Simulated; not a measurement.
GdO$_{4}$

```
CELL_PARAMETERS angstrom
4.56053 0.00000 0.00000
-2.28026 3.94953 0.00000
0.00000 0.00000 4.59658
ATOMIC_POSITIONS crystal
Gd 0.00000 0.00000 0.50000
O 0.50000 0.00000 0.50000
O 0.00000 0.50000 0.50000
O 0.50000 0.50000 0.50000
O 0.00000 0.00000 0.00000
```

Space group P6/mmm; a structure generated by program, which may or may not match a known phase; spin-polarised.

These are results of an electronic-structure code, DFT PBE, scalar-relativistic, plane waves, PAW, not measurements.

In a PAW calculation such maps are meaningful between the atoms, not at the nuclei.

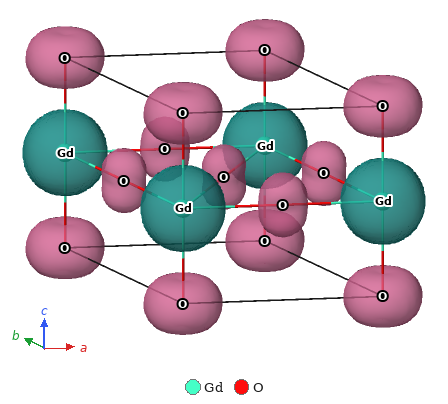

Figure 1. Isosurfaces of the spin density (up minus down) at +0.1 (teal) and −0.1 e/Å³ (pink), seen at an oblique angle. Sticks mark near contacts.

Q: Where is the spin, and how is it ordered?

A: The largest spin moments sit on Gd: +6.6 μB in one cell of 5 atoms, with smaller moments on O (up to −1.03 μB): parallel moments on the main sites in this solution. The cell of the calculation (5 atoms) carries 4.7 μB of net spin moment.

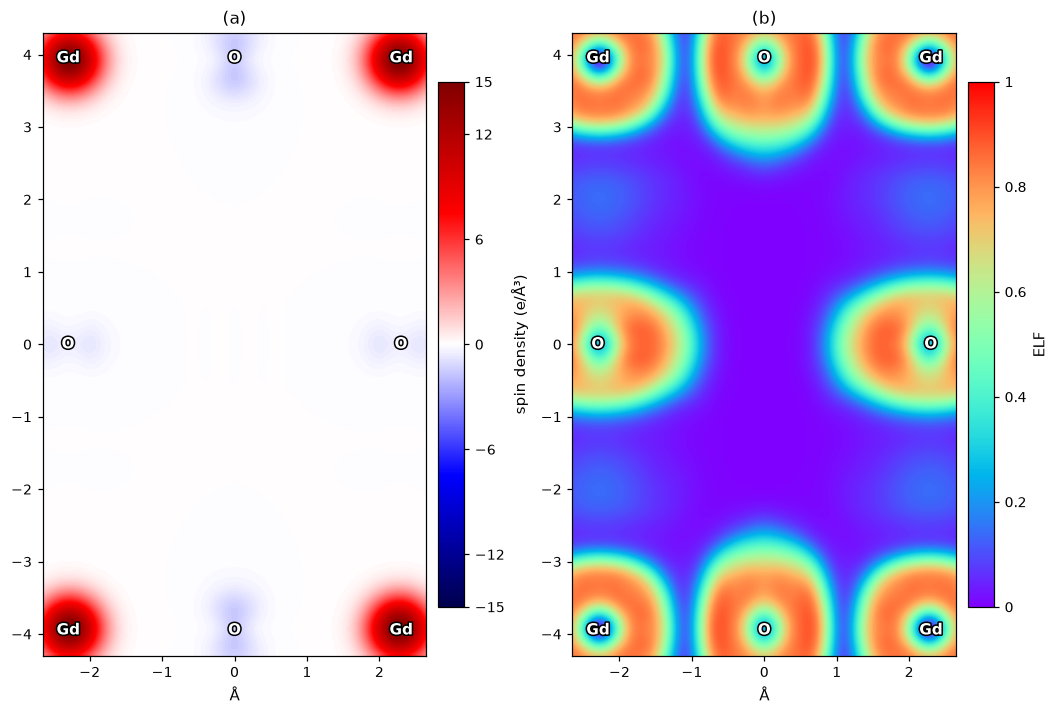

Figure 2. (a) magnetisation density (up minus down); (b) electron localisation function on the (110) plane of the conventional cell.

Q: What does the map show?

A: The section cuts through Gd and O sites. Gd–O (2.30 Å): the ELF peaks at about 0.90 in the valence shell of O, 0.6 Å from its nucleus, and drops to about 0.15 between the two atoms (no localised pair shows between them). The features right at Gd lie inside the PAW spheres, where the map follows smoothed inner orbitals and isn't to be read closely.

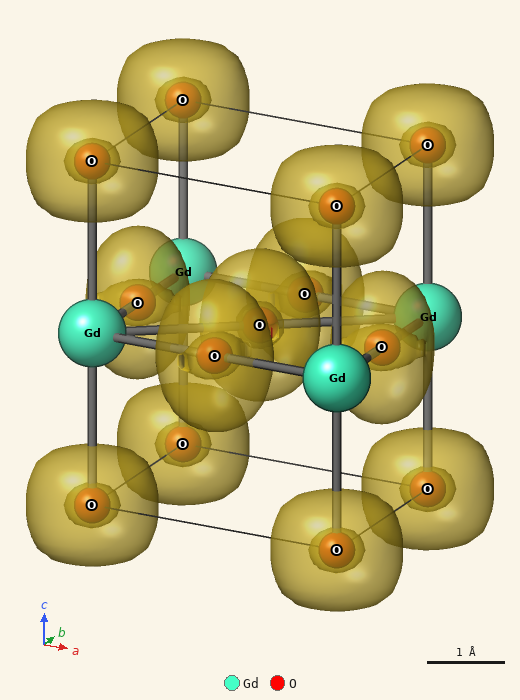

Figure 3. Isosurface of the ELF at 0.7 (yellow), seen slightly off an axis. Only the valence region is drawn (cores and ρ < 0.01 e/Å³ removed). Sticks mark near contacts.

Q: What do the ELF domains correspond to?

A: The ELF exceeds this value in four regions wrapped around O (the valence shell of each), counted in one cell of 5 atoms. Any copies at cell faces, edges or corners count once.


Gd–O (2.28 Å): the ELF peaks at about 0.85 in the valence shell of O, 0.6 Å from its nucleus, and drops to about 0.15 between the two atoms: no shared electron pair shows on this line.

Q: Metal or insulator at this level of theory?

A: It has no gap at the Fermi level in this calculation; for some compounds with open d or f shells that is a failure of the functional, or of the magnetic order tried, and not a property.

Time and hardware: the PBE cell relaxation behind this (5 atoms in its input) took 5.5 min on one thread of Arm Neoverse V1, with a peak memory of 0.76 GiB. Command: `dft run input.yaml --threads 1 --pin off --max-ram 2560MiB --backend cpu --events-out ev --progress --plain --runs-dir out`. The host was shared with other jobs. The program was a development build.
